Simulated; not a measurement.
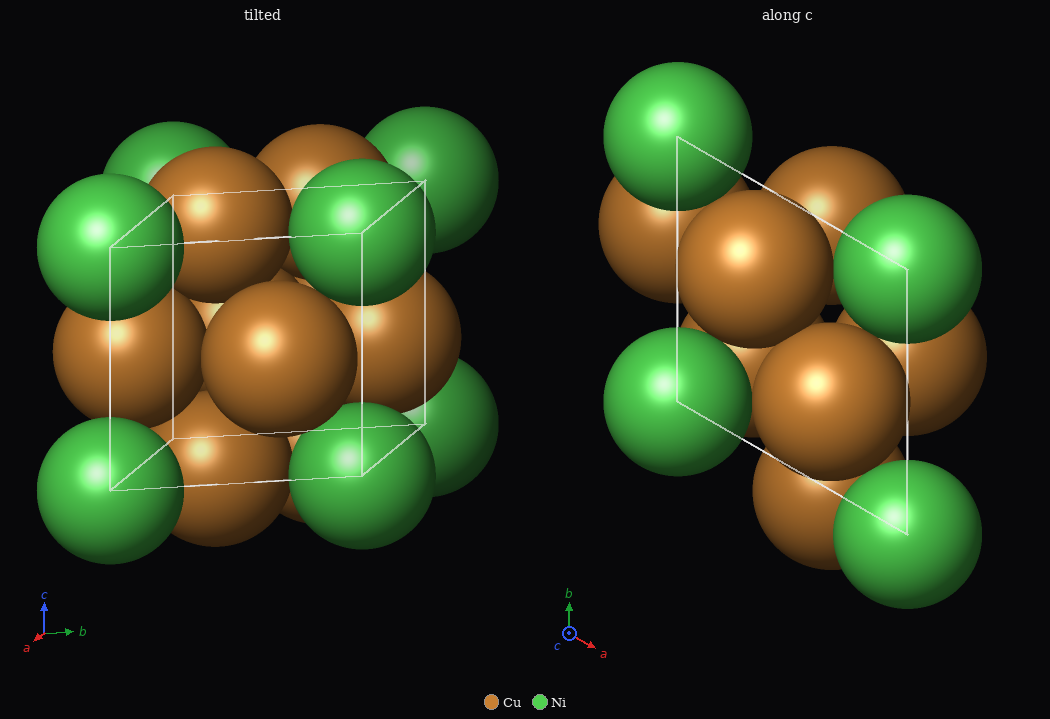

We look at a space-filling model of the crystal slightly off an axis and along the c axis. One conventional unit cell is framed, with atoms on its boundary repeated. Cell: a = 4.41 Å, b = 4.41 Å, c = 4.19 Å, α = 90.00°, β = 90.00°, γ = 120.00°.

The model was built from a structure type filled with these elements by a generator (whether the compound takes this form wasn't checked). Earlier steps of the study, as a rule a relaxation of our own, may have changed the cell and positions, so they can lie some per cent off the listed ones. It was run through an electronic-structure code as a DFT input.

Q: Give a description of the structure.

A: The stoichiometry is Cu5Ni. Space group: P-62m (No. 189). Lattice: primitive hexagonal. In the cell are 5 Cu, 1 Ni, which makes 1 formula unit. Ni sits among twelve Cu in an anticuboctahedral arrangement at about 2.5 Å. Cu takes two kinds of site: 3g with ten Cu and two Ni in an anticuboctahedral arrangement (about 2.6 Å to Cu, 2.5 Å to Ni); 2c with nine Cu and three Ni in an anticuboctahedral arrangement (about 2.6 Å to Cu, 2.5 Å to Ni).

The calculation used DFT PBE, scalar-relativistic, plane waves, PAW, with a kinetic-energy cutoff of 420 eV, a 12×12×10 grid in reciprocal space, Gaussian smearing of 0.1 eV, no spin polarisation (a spin-restricted run, not always the ground state).

Q: What does the calculation say: metal or gapped?

A: No gap: in this calculation bands cross the Fermi level.

Q: State the Bader charges by element.

A: Cu +0.01 e; Ni -0.07 e.

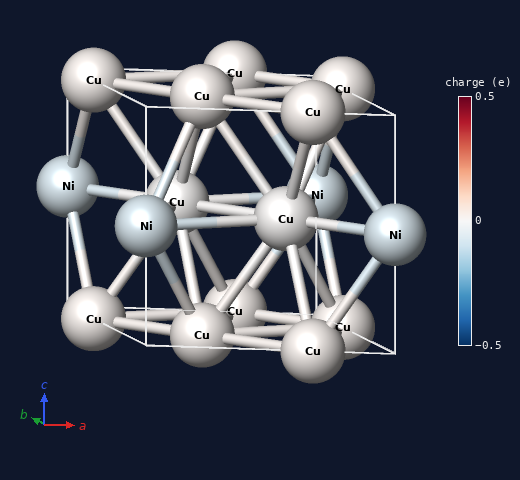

The atoms coloured by those charges. The run's cell of 6 atoms is drawn, so axes and origin can differ from the first picture.

Q: Is this an equilibrium geometry for the method given?

A: Yes. All forces vanish to within 0.01 eV/Å. The pressure is 0.0 GPa, close to zero.

Timing: the PBE single point behind this (6 atoms in its input) took 76 s of wall time on 4 threads of Arm Neoverse V1, with a peak memory of 0.97 GiB. Command: `dft run input.yaml --threads 4 --pin off --max-ram 8192MiB --backend cpu --events-out ev --progress --plain --runs-dir out`. The host was shared with other jobs. The program was a development build.
